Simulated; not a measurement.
**Run report: CaF2, Wannier-function calculation**

The run: Wannier-function calculation of CaF2 (Fm-3m, 3 atoms in the cell). Method and program: maximally localised Wannier functions of PBE bands, plane waves, PAW, no spin polarisation.

The structure was built on a prototype by a generator. The geometry comes from this level: r2SCAN. It belongs to a series of runs on one base structure; here: cation s and anion p, disentangled. Figures and captions count atoms from 1; the log counts them from 0 in places.

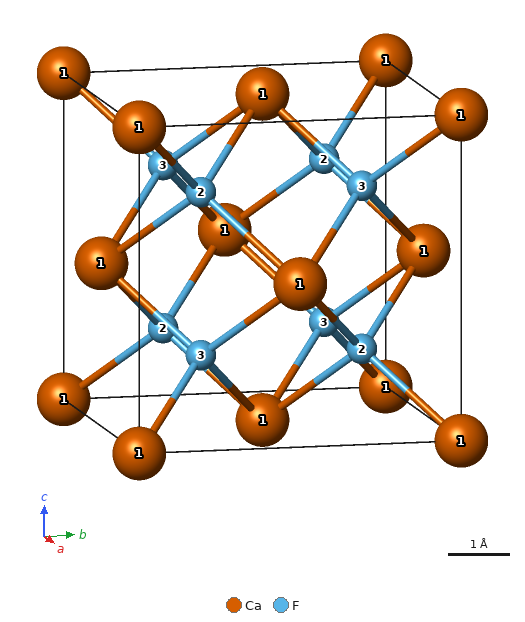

Figure 1. The structure as given in the input (ball-and-stick view of the cell 4 times as large as that of the calculation, set on its symmetry axes, seen slightly off an axis; atoms are numbered from 1 in the order of the input). An atom can appear more than once, as a periodic image. Near neighbours in the periodic cell (some may lie outside the picture): Ca has 8 F at 2.36 Å; F has 4 Ca at 2.36 Å.

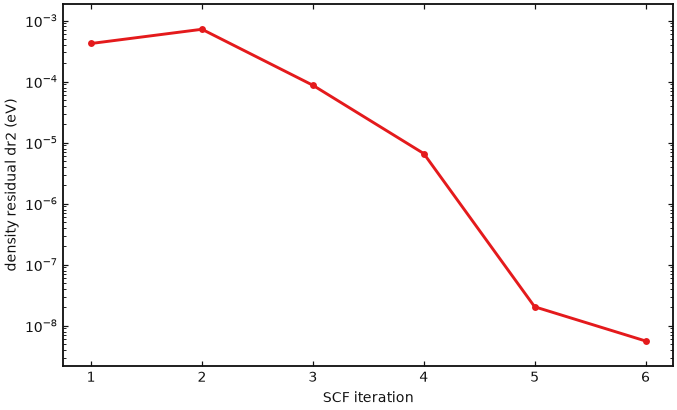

Figure 2. Convergence of the self-consistent field: density residual dr2 against the SCF iteration. The residual falls almost steadily, with no more than small rises.

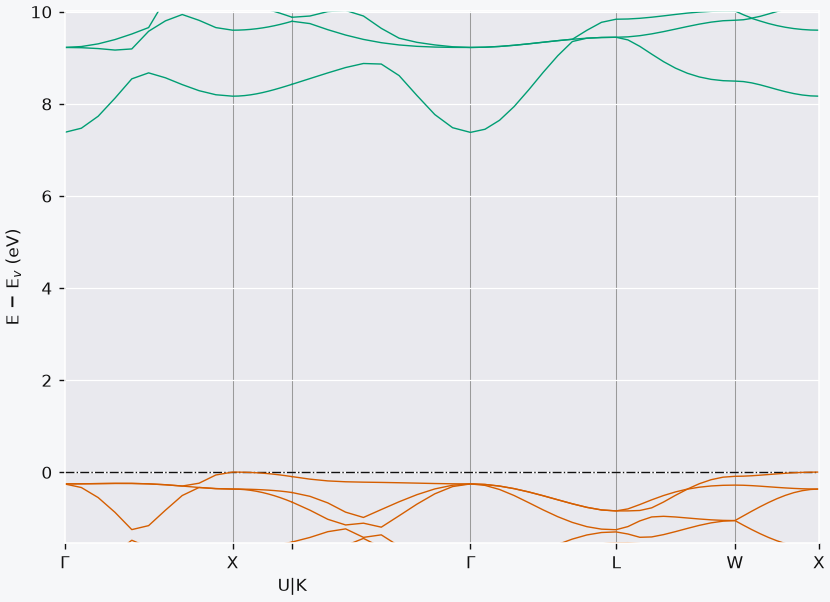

Figure 3. Band structure along Γ–X–U|K–Γ–L–W–X, with energies from the valence-band top. There is a gap of 7.38 eV on this path, indirect, from X to Γ.

These pictures come from the run below.

## Input file
```yaml
crystal:
  lattice:
    - [0.0, 2.7195929737, 2.7195929737]
    - [2.7195929737, 0.0, 2.7195929737]
    - [2.7195929737, 2.7195929737, 0.0]
  atoms:
    - { symbol: Ca, position: [0.0, 0.0, 0.0] }
    - { symbol: F, position: [0.25, 0.25, 0.25] }
    - { symbol: F, position: [0.75, 0.75, 0.75] }
kpoints:
  mp_grid: { grid: [6, 6, 6] }
  band_path:
    path:
      - [[0.0, 0.0, 0.0], [0.5, 3.420745239643e-34, 0.5], [0.625, 0.25, 0.625]]
      - [[0.375, 0.375, 0.75], [0.0, 0.0, 0.0], [0.5, 0.5, 0.5], [0.5, 0.25, 0.75], [0.5, 3.420745239643e-34, 0.5]]
    npoints: 10
hamiltonian:
  xc: pbe
scf:
  occupations: { method: fixed }
  n_extra_bands: 7
output:
  forces: false
  stress: false
  eigenvalues: true
  wannier:
    kmesh: [6, 6, 6]
    projections: [{ species: Ca, l: s, shell: 4 }, { species: F, l: p, shell: 2 }]
    minimise: true
    write_hr: true
    conv_tol: 1.0e-08
    max_iter: 3000
    disentanglement: { window: [-6.55, 22.82], frozen_window: [-3.55, 11.62] }
```

## File wannier.win
```
! dft wannier90 interface
! projections by site (counted from 0) and shell: 0 4S, 1 2P, 2 2P
! states of the run's bands (counted from 1): 1-22
num_bands = 22
num_wann  = 7
num_iter  = 2000
conv_tol = 1e-8
conv_window = 5
dis_win_min = -6.55
dis_win_max = 22.82
dis_froz_min = -3.55
dis_froz_max = 11.62
dis_num_iter = 10000
guiding_centres = true
write_hr = true

begin unit_cell_cart
Ang
                      0.0             2.7195929737             2.7195929737
             2.7195929737                      0.0             2.7195929737
             2.7195929737             2.7195929737                      0.0
end unit_cell_cart

begin atoms_frac
Ca                       0.0                      0.0                      0.0
F                       0.25                     0.25                     0.25
F                       0.75                     0.75                     0.75
end atoms_frac

mp_grid = 6 6 6
```

Command:
```bash
dft run input.yaml --threads 4 --pin off --max-ram 3686MiB --backend cpu --events-out ev --progress --plain --runs-dir out
```

## Log
```
scf.n_extra_bands = 7 over 12 filled bands (N_el = 24.0): the run solves 19 bands
Engine: dft, aarch64-unknown-linux-gnu
Pseudopotentials: kind: paw
Pseudopotential: Ca, paw, valence charge 10, recommended cutoff 420 eV (normal), Ca.paw
Pseudopotential: F, paw, valence charge 7, recommended cutoff 420 eV (normal), F.paw
Functional definition: PBE
  parameter kappa = 0.804
  parameter beta = 0.06672455060314922
  exchange = pbe_x(kappa = kappa, mu = beta*pi^2/3)
  correlation = pbe_c(beta = beta)
Crystal: 3 atoms, lattice volume = 40.229 Å³
Basis set: ecut = 420 eV, 749 PW (Γ)
Bands: 19, of which v1, the nominal top of the filled ones, is band 12 counted from 1 (11 counted from 0)
Symmetry: 48 space group operations
Space group: Fm-3m (ITA 225), of the structure as read, at distance tolerance 3.4e-5 Å
k-points: 16 of 216
Non-local potential: Ca, projectors of the file, l = 0: 3, l = 1: 2, l = 2: 2
Non-local potential: F, projectors of the file, l = 0: 2, l = 1: 2, l = 2: 1
PAW form: soft (Blöchl's): semilocal exchange-correlation on the pseudo side does not see the compensation charge
PAW one-centre angular grid: Ca, 110 points (default); XC on 64 Gauss nodes
PAW one-centre angular grid: F, 110 points (default); XC on 64 Gauss nodes
Initial density: superposition of atomic densities (neutral atoms: chi_scale 0, normalization atom), corrected by the library's trained network
Initial wavefunctions: pseudopotential atomic-orbital guess
Functional: x = pbe(κ = 0.804, μ = 0.2195149727645171), c = pbe(β = 0.06672455060314922)
SCF iter   1: F=—  HF=-3439.794532 eV  |F-HF|=—  |Δ(HF+E_count)|=         —  Δρ=1.19e-3  dr2=4.21e-4  ethr=1.77e-3  ⟨swp⟩=4.6  Hψ=1523  notcnv=0  defer=52
preconditioner: auto → none  [insulator: Δε(μ)=7.385 eV  Ē_g=19.842 eV  n_scr=14 (ndim 8)  ℏωp=27.5 eV  f_vac=0.115  ε∞_Penn≈2.9]
SCF iter   2: F=—  HF=-3439.794985 eV  |F-HF|=—  |Δ(HF+E_count)|=   4.53e-4  Δρ=1.57e-3  dr2=7.20e-4  ethr=1.75e-6  ⟨swp⟩=2.0  Hψ=652  notcnv=0  defer=77
SCF iter   3: F=—  HF=-3439.794825 eV  |F-HF|=—  |Δ(HF+E_count)|=   1.60e-4  Δρ=5.06e-4  dr2=8.71e-5  ethr=1.75e-6  ⟨swp⟩=2.1  Hψ=418  notcnv=0  defer=75
SCF iter   4: F=—  HF=-3439.794850 eV  |F-HF|=—  |Δ(HF+E_count)|=   2.49e-5  Δρ=1.38e-4  dr2=6.62e-6  ethr=3.63e-7  ⟨swp⟩=2.2  Hψ=402  notcnv=0  defer=69
iter 5 did not close the SCF: its close was put off for the readings that it lacked (scf_convergence_deferred on its scf_iter line)
SCF iter   5: F=-3439.794855 eV  HF=-3439.794855 eV  |F-HF|=5.01e-9  |Δ(HF+E_count)|=   5.10e-6  Δρ=9.51e-6  dr2=2.04e-8  ethr=2.76e-8  ⟨swp⟩=2.1  Hψ=394  notcnv=0  defer=80
SCF iter   6: F=-3439.794855 eV  HF=-3439.794855 eV  |F-HF|=3.36e-9  |Δ(HF+E_count)|=   1.55e-8  Δρ=3.94e-6  dr2=5.62e-9  ethr=8.52e-11  ⟨swp⟩=6.6  Hψ=1662  notcnv=0
SCF 1 converged in 6 iterations: F = -3439.794855 eV  dr2 = 5.62e-9
  greatest PAW one-centre occupation: 0.995 electrons in one spin orbital (limit 2), on the Ca atom at site 0 (counted from 0), in its partial waves of l = 0
NSCF: frozen V_eff on 62 k-points
NSCF: frozen V_eff on 19 k-points
the Wannier pass solved 19 of the 216 points of its mesh, and has the states at the others by symmetry: states obtained by the crystal's operations at points that were solved too leave a residual of 4.92e-13 eV (read by the count's bands and the next), within 4.17e-6 eV
NSCF: frozen V_eff on 19 k-points
the Wannier pass solved 19 of the 216 points of its mesh, and has the states at the others by symmetry: states obtained by the crystal's operations at points that were solved too leave a residual of 2.65e-13 eV (read by the count's bands and the next), within 4.17e-6 eV
SCF converged after 6 iterations
Free energy (F): -3439.794855 eV
Harris-Foulkes:  -3439.794855 eV  (|F-HF|=3.36e-9)
Internal energy: -3439.794855 eV  (E = F + TS)
E sigma→0 (E₀):  -3439.794855 eV
Fermi energy:    3.448237 eV
--- Per-component energies (eV) ---
  E_band       = -183.365178
  E_kinetic    = 694.487521
  E_local      = -1778.498236  (includes V_loc(G=0)·N_el)
  E_nonlocal   = 210.200124
  E_hartree    = 633.090121
  E_xc         = -299.177678
  E_vxc        = -378.793441  (∫ρ·V_xc dr)
  E_paw        = -1259.659369  (= ΣΔE_a)
  E_vpaw       = -196.947627  (= ΣTr[D̂ρ^β])
  E_aug_tail   = 0.004096  (compensation charges beyond the density's cutoff)
  E_ewald      = -1640.241435
  E_smearing   = -0.000000  (= −TS)
  E_closure    = -0.000000  (closes the sum)
  Σ components = -3439.794855   (vs F -3439.794855, Δ=0.00e0)
--- Band table (eV; the first three rows and the last of 16) ---
  k-point 0: bands = ["-32.5226", "-16.5091", "-15.7219", "-13.4611", "-13.4611", "-13.4611", "1.3072", "1.3072", "1.3072", "3.1914", "3.1914", "3.1914", "10.8247", "12.6691", "12.6691", "14.7754", "14.7754", "14.7754", "20.5050"]
  k-point 1: bands = ["-32.5138", "-16.5745", "-15.7963", "-13.4721", "-13.4721", "-13.3406", "1.4300", "1.4300", "1.5276", "2.8892", "3.0663", "3.0663", "11.5011", "12.7264", "12.7264", "14.5326", "14.7043", "14.7043", "19.3858"]
  k-point 2: bands = ["-32.4960", "-16.6431", "-16.0120", "-13.4940", "-13.4940", "-13.0869", "1.7190", "1.7190", "1.9575", "2.3934", "2.7880", "2.7880", "12.7023", "12.8375", "12.8375", "14.3380", "14.5642", "14.5642", "17.8332"]
  k-point 15: bands = ["-32.4754", "-16.6819", "-16.2835", "-13.5723", "-13.3254", "-12.9388", "0.9598", "1.5085", "2.0818", "2.7272", "3.1380", "3.3856", "11.8416", "13.2239", "13.3614", "13.8036", "14.4155", "18.0953", "18.1831"]
Wannier search: line search 1 of at most 3000: gauge-dependent spread (as the search counts it) 0.0727558 Å², largest recent change 1.7e-2 Å² and fall left 1.4e-5 Å² against conv_tol 1.0e-8 Å², 0 stops escaped
```

## File wannier.spreads.toml
```
omega_i_ang2 = 6.139272342091999
omega_d_ang2 = 0.0004992659699947443
omega_od_ang2 = 0.06264671677583637
omega_total_ang2 = 6.20241832483783
least_projectability = -1.468280082862685e-17
b_vectors_match_mmn = true
n_iter = 31
converged = true
rejected_fitted_steps = 2
dis_converged = true
dis_n_iter = 39
dis_n_moved = 1
dis_level_miss = 0.004456370283790388

[[wannier]]
r = [4.090995083629043, 4.067783838528536, 4.056368023780471]
spread = 0.6465689355230921

[[wannier]]
r = [1.3828179187453737, 1.371402125431488, 1.3481908579523254]
spread = 0.6465689361339892

[[wannier]]
r = [1.348190833321725, 1.3367750618762106, 1.3481908481765108]
spread = 0.6465689363476397

[[wannier]]
r = [4.056368022575447, 4.0677838369362505, 4.090995078946285]
spread = 0.646568937904199

[[wannier]]
r = [4.090995088570605, 4.102410894100994, 4.090995092534269]
spread = 0.6465689386183442

[[wannier]]
r = [1.3481908943038106, 1.3714020872123702, 1.382817939667989]
spread = 0.64656894136741

[[wannier]]
r = [0.0000000004416974015393912, -0.0000000010398500839770863, -2.719592972680533]
spread = 2.323004698943225

[[curvature_check]]
after_line_search = 8
omega_tilde_before_ang2 = 0.07273794289417568
krylov_steps = 27
lowest_ritz_value_ang2 = -0.010783847453869861
residual_ang2 = 1.6356930227538905e-11
settled = true
first_negative_step = 2
curvature_along_ang2 = -0.010783839893649465
angle_rad = 1.5707963267948966
omega_tilde_after_ang2 = 0.06499855683837356
outcome = "escaped"

[[curvature_check]]
after_line_search = 31
omega_tilde_before_ang2 = 0.06314598274583112
krylov_steps = 29
lowest_ritz_value_ang2 = 0.0024016234387521387
residual_ang2 = 1.4830481801116547e-11
settled = true
outcome = "no-negative-curvature"
```

## Summary

```csv
quantity,value
outcome,converged
space group (tolerance 0.01 Å),Fm-3m (225)
electrons treated,24
free energy,−3439.7949 eV
total spread of the Wannier functions,6.202 Å²
Fermi energy,3.448 eV
gap on the k-point mesh,7.38 eV
hardware,"4 threads of Arm Neoverse V2, 24 GiB of memory available, shared host"
wall time,1.8 s (CPU time 5.5 s)
peak memory,0.36 GiB
```
